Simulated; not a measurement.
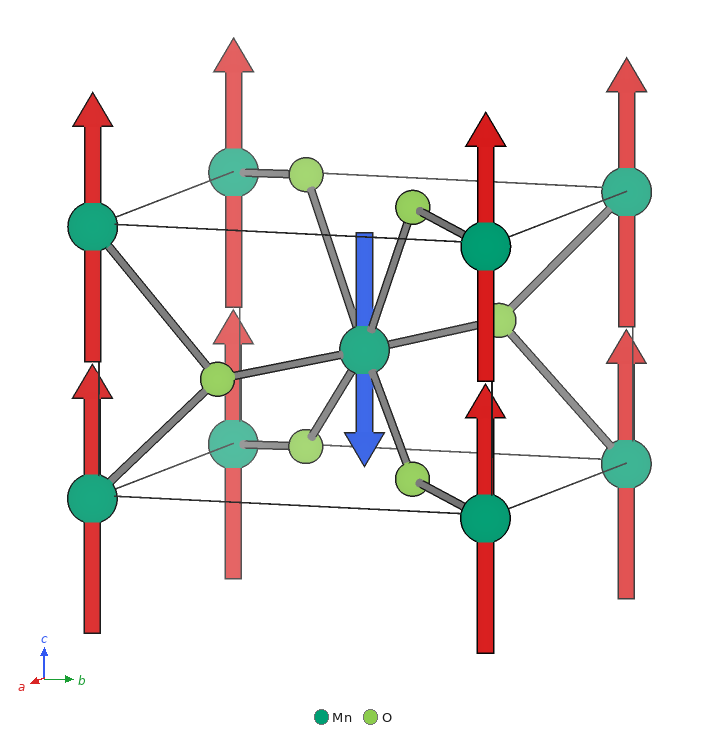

Shown here is a ball-and-stick view of the crystal, taken slightly off an axis. The wireframe shows the simulation cell. Arrows are the site magnetic moments above 0.25 μB (those induced on non-metal atoms are left out); longer means larger, and red and blue are up and down (without spin-orbit coupling the axis itself is arbitrary).

This is the lowest state found for MnO$_{2}$. Run with an electronic-structure code, DFT, PAW plane waves, HSE06 and these settings: 420 eV cutoff, k-grid 4×4×6, Fermi-Dirac smearing of 0.1 eV, collinear spins.

### What is the magnetic arrangement?

Ferrimagnetic (within this cell). Site moments: 1 Mn +3.2 μB and 1 Mn −2.2 μB. The net spin moment of the whole cell is 2.0 μB, including what lies between the atoms and on sites without an arrow.

The picture shows a known structure type with the cell strained and the atoms shaken on purpose; the geometry isn't optimised. It was run through an electronic-structure code as a DFT input.

At this level of theory the cell isn't at rest (compressed, at 4 GPa and force components up to 3.6 eV/Å), so its distances can differ from those at equilibrium, the more so the softer the solid, and its magnetic state may change on relaxation.

Time and hardware: the run behind this (6 atoms in its input) needed 6.9 min of wall time on 2 threads (processor not recorded). The program was a development build.
